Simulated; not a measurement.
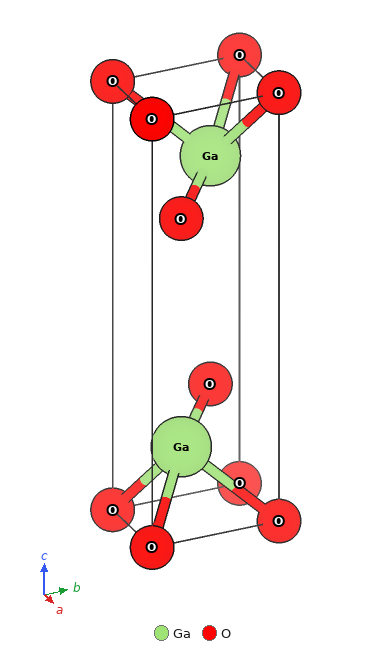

The crystal in a ball-and-stick representation, seen slightly off an axis. The wireframe shows the conventional unit cell.

Ga$_{2}$O$_{3}$, space group P-3m1 (No. 164), a = 3.02 Å, b = 3.02 Å, c = 7.64 Å, α = 90.00°, β = 90.00°, γ = 120.00°.

Calculation details: DFT PBE, scalar-relativistic, plane waves, PAW; an energy cutoff of 420 eV, a 12×12×4 sampling of the Brillouin zone, Gaussian smearing of 0.02 eV, no spin polarisation.

Question: Metal or not?

Answer: A semiconductor at this level, with a gap of 2.61 eV on the k-mesh (the true edges may lie between mesh points, so the gap can be somewhat smaller).

The structure was taken from a structure type filled with these elements by a generator (whether the compound takes this form wasn't checked). Cell shown after relaxation with DFT PBE, scalar-relativistic, plane waves, PAW.

Run time: the PBE cell relaxation behind this (5 atoms in its input) needed 20 s (wall time) on one thread of AMD EPYC 7B13 (Zen 3), with a peak memory of 0.47 GiB. The host was shared with other jobs. The program was a development build.
